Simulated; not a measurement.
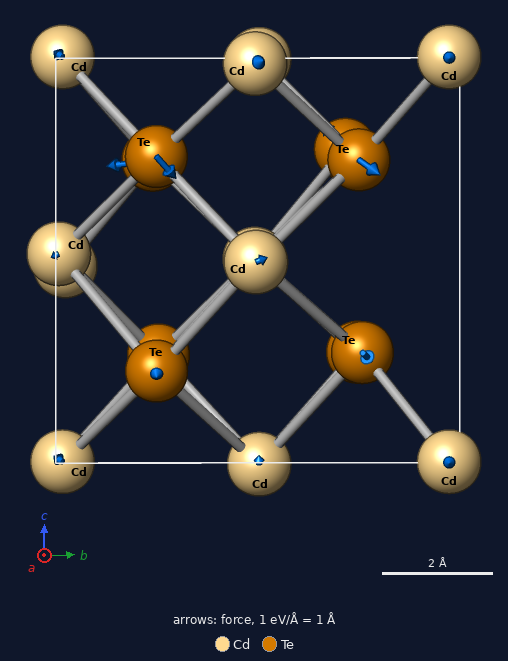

Starting geometry of solid CdTe (built on the CsCl type) with the computed forces as blue arrows. Style: ball-and-stick. Shown: the cell of the calculation, along the a axis.

Case: shaken.

Computed with an electronic-structure code, DFT, PBEsol, plane waves, PAW.

The input:
```yaml
crystal:
  lattice:
    - [7.2818149615, -0.0293609199, -0.0337892629]
    - [-0.0293609199, 7.3880647764, 0.0037609685]
    - [-0.0337892629, 0.0037609685, 7.4023336352]
  atoms:
    - { symbol: Cd, position: [-0.0193286266, -0.0264565125, 0.0023238447] }
    - { symbol: Te, position: [0.2531211828, 0.2541302755, 0.2668157545] }
    - { symbol: Cd, position: [0.01254858, 0.0232081827, 0.4869715661] }
    - { symbol: Te, position: [0.2567476417, 0.2403231865, 0.7479895982] }
    - { symbol: Cd, position: [-0.026455676, 0.4931855324, -0.0136691788] }
    - { symbol: Te, position: [0.2578222459, 0.7467885629, 0.2731730424] }
    - { symbol: Cd, position: [-0.0081270254, 0.4951234279, 0.4961167641] }
    - { symbol: Te, position: [0.2413655672, 0.7165372904, 0.7744903368] }
    - { symbol: Cd, position: [0.5011489929, 0.0166920711, 0.0033123283] }
    - { symbol: Te, position: [0.7794536817, 0.249370033, 0.2271345677] }
    - { symbol: Cd, position: [0.4975028612, 0.0073554758, 0.5170897967] }
    - { symbol: Te, position: [0.7435308783, 0.2488057339, 0.7571576252] }
    - { symbol: Cd, position: [0.4952122364, 0.5035129004, -0.0031352692] }
    - { symbol: Te, position: [0.7197652161, 0.7588857442, 0.2721740318] }
    - { symbol: Cd, position: [0.5000641696, 0.4926268777, 0.5035819683] }
    - { symbol: Te, position: [0.7504581293, 0.7500035545, 0.7483919426] }
kpoints:
  mp_grid: { grid: [2, 2, 2] }
hamiltonian:
  xc: pbesol
scf:
  occupations: { method: fermi_dirac, width: 0.05 }
relax:
  f_tol: 0.01
  cell: {}
  max_steps: 120
output:
  write_density: true
  write_potential: true
  elf: true
  volumetric_format: npy
```

What follows when this structure is relaxed?

Answer. It isn't relaxed: the largest force vector, on Te2, is 0.98 eV/Å. The final displacements have little in common with the starting forces (cosine between the two patterns 0.28). After 21 accepted moves (25 points after the start) the energy has fallen by 383 meV per atom. The largest force component goes from 0.86 to 0.0014 eV/Å. Pressure: 2.31 GPa at the start and 0.00 GPa at the end. The line search rejected the trial steps at points 14, 20 of the run, counted from 0. At 2 points the geometry stayed and the basis and grid were re-selected for the new cell (energy shift of 5.3 meV per atom at most each time). Te14 moves most relative to the cell: 1.18 Å roughly along −b. Largest moves by element: Te 1.18 Å, Cd 1.15 Å. Cell: a 7.282 → 7.295 Å (+0.2 %), b 7.388 → 8.556 Å (+15.8 %), c 7.402 → 7.296 Å (−1.4 %), β 90.5° → 71.7°, γ 90.5° → 90.0°. Volume +8.6 %. Among the contacts that change: Cd5–Te16 3.055 → 5.202 Å, Cd11–Te12 3.074 → 5.201 Å, Cd7–Te10 3.092 → 5.201 Å, Te2–Cd11 3.148 → 5.202 Å. Near contacts open: Cd11–Te12 (3.07 → 5.20 Å), Cd15–Te16 (3.18 → 5.20 Å), Cd1–Te12 (3.23 → 5.20 Å), Cd3–Te14 (3.28 → 5.20 Å). Among the angles between lasting bonds that change: Te6–Cd11–Te16 105.1° → 179.9°, Cd7–Te14–Cd13 106.1° → 179.9°, Cd5–Te12–Cd15 107.7° → 179.9°. The space group (tolerance 0.01 Å) goes from P1 (No. 1) to I4/mmm (No. 139). Cost: 21 s on 1 × NVIDIA H100 80GB HBM3 with 2 threads of AMD EPYC 7R13 Processor (Zen 3) (shared host), peak memory 1.3 GiB.
